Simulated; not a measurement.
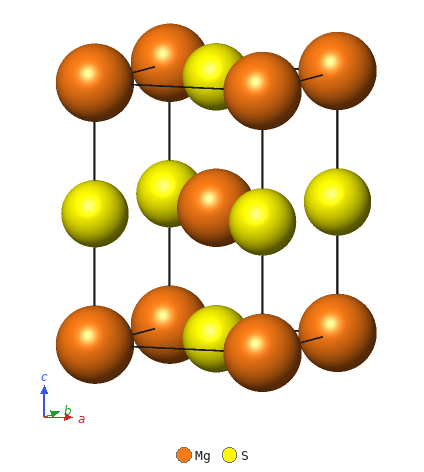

Crystal structure, spheres-only style, seen slightly off an axis. The edges of the conventional unit cell are marked.

MgS, space group Immm (No. 71), a = 3.599 Å, b = 3.759 Å, c = 5.203 Å, α = 90.00°, β = 90.00°, γ = 90.00°. Origin of the cell: a structure type filled with these elements by a generator (whether the compound takes this form wasn't checked). The cell was then strained or its atoms displaced on purpose. It was run through an electronic-structure code as a DFT input.

This one geometry was computed with an electronic-structure code (DFT, plane waves, PAW) at three levels of theory: HSE06, r2SCAN and PBE. It was relaxed with r2SCAN and then strained.

Question: Which level gives the highest pressure at this volume, and what does that say about its equilibrium volume?

Answer: Highest: PBE (1.2 GPa), which points to the largest equilibrium volume. Lowest, with the smallest volume: HSE06 (-0.4 GPa) and r2SCAN (0.0 GPa). Levels within 0.5 GPa of each other can't be told apart.

Question: How does the band gap change with the level of theory?

Answer: PBE: a gap of 2.51 eV, indirect; r2SCAN: a gap of 3.16 eV, indirect; HSE06: a gap of 3.51 eV, indirect.

Question: Collect the results in a table.

Answer:
| level | cutoff (eV) | k-mesh of the run's cell | gap (eV) | pressure (GPa) |
| --- | --- | --- | --- | --- |
| HSE06 | 420 | 6×6×6 | 3.51 | -0.4 |
| r2SCAN | 500 | 8×8×8 | 3.16 | 0.0 |
| PBE | 420 | 8×8×8 | 2.51 | 1.2 |

Gaps are taken on the k-mesh, the band path or extra points of each run.

Wall times with 2 atoms in the input: PBE single point, 1 s; r2SCAN single point, 2.1 s; HSE06 single point, 19 s. They ran on 4 threads (processor not recorded). Each time covers all that its run computed. The program was a development build.
